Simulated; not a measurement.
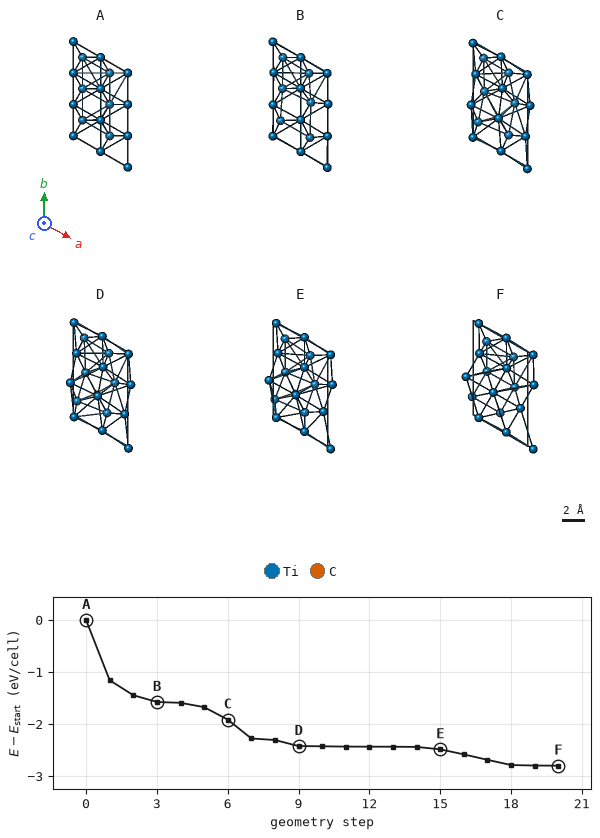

Frames of a relaxation of a defect cell of composition Ti12C, marked on the history of the run. Style: ball-and-stick. Shown: the cell of the calculation, along the c axis.

It is an interstitial C in hcp Ti. The run was meant to prepare an end point of a later path (interstitial hop) calculation, from a guessed geometry; whether the relaxed structure still is that end point isn't judged here.

Theory: DFT PBE, scalar-relativistic, plane waves, PAW.

Input
```yaml
crystal:
  lattice:
    - [5.9, 0.0, 0.0]
    - [-4.425, 7.664325, 0.0]
    - [0.0, 0.0, 4.6846]
  atoms:
    - { symbol: Ti, position: [0.0, 0.0, 0.0] }
    - { symbol: Ti, position: [0.1666667, 0.2222222, 0.5] }
    - { symbol: Ti, position: [0.0, 0.3333333, 0.0] }
    - { symbol: Ti, position: [0.1666667, 0.5555556, 0.5] }
    - { symbol: Ti, position: [0.0, 0.6666667, 0.0] }
    - { symbol: Ti, position: [0.1666667, 0.8888889, 0.5] }
    - { symbol: Ti, position: [0.5, 0.0, 0.0] }
    - { symbol: Ti, position: [0.6666667, 0.2222222, 0.5] }
    - { symbol: Ti, position: [0.5, 0.3333333, 0.0] }
    - { symbol: Ti, position: [0.6666667, 0.5555556, 0.5] }
    - { symbol: Ti, position: [0.5, 0.6666667, 0.0] }
    - { symbol: Ti, position: [0.6666667, 0.8888889, 0.5] }
    - { symbol: C, position: [0.4882714, 0.333245, 0.621301] }
basis:
  ecutwfc: 420.0
kpoints:
  mp_grid: { grid: [4, 3, 5] }
hamiltonian:
  xc: pbe
scf:
  occupations: { method: gaussian, width: 0.15 }
  lower_state_search: "off"
relax:
  f_tol: 0.03
  max_steps: 60
  adjacent_minimum: "off"
```

Command:
```bash
dft run input.yaml --threads 4 --pin off --max-ram 10240MiB --backend cpu --events-out ev --progress --plain --runs-dir out
```

### Describe the path.

The largest move is that of C13, 1.00 Å along [−3 1 −3]. Largest moves by element: C 1.00 Å, Ti 0.99 Å. The cell stays as it was. Near-neighbour distances that change, for instance: Ti4–C13 3.395 → 2.054 Å, Ti2–Ti10 2.950 → 4.083 Å, Ti2–Ti7 4.134 → 3.032 Å, Ti1–Ti3 2.950 → 4.028 Å. New near contacts form, among them: Ti1–Ti8 (4.13 → 3.11 Å), Ti1–Ti8 (4.13 → 3.13 Å), Ti2–Ti7 (4.13 → 3.03 Å), Ti2–Ti7 (4.13 → 3.05 Å). Near contacts open, among them: Ti2–Ti10 (2.95 → 4.08 Å), Ti4–Ti8 (2.95 → 3.97 Å). Among the angles between lasting bonds that change: Ti2–C13–Ti10 113.0° → 177.5°, Ti8–C13–Ti10 107.9° → 85.3°, Ti2–C13–Ti9 111.0° → 90.8°. Over 20 geometry steps the energy falls by 2.796 eV per cell of the calculation. Largest force component: 4.6 eV/Å at the start, 0.024 eV/Å at the end. From step 0 to 3: C13 moves most (0.37 Å), energy −1.573 eV per cell of the calculation. From step 3 to 6: C13 moves most (0.54 Å), energy −0.337 eV per cell of the calculation. From step 6 to 9: C13 moves most (0.31 Å), energy −0.508 eV per cell of the calculation. From step 9 to 15: Ti atoms move most (0.28 Å), energy −62.9 meV per cell of the calculation. From step 15 to 20: Ti8 moves most (0.45 Å), energy −0.314 eV per cell of the calculation.

Limits of the set-up: the periodic images lie only 4.7 Å apart, so the values are limited by the cell's size.

The PBE relaxation behind this (13 atoms in its input) took 2.1 min on 4 threads of Intel Xeon 6975P-C (Granite Rapids), with a peak memory of 1.1 GiB. The host was shared, so the time is rough. The program was a development build.
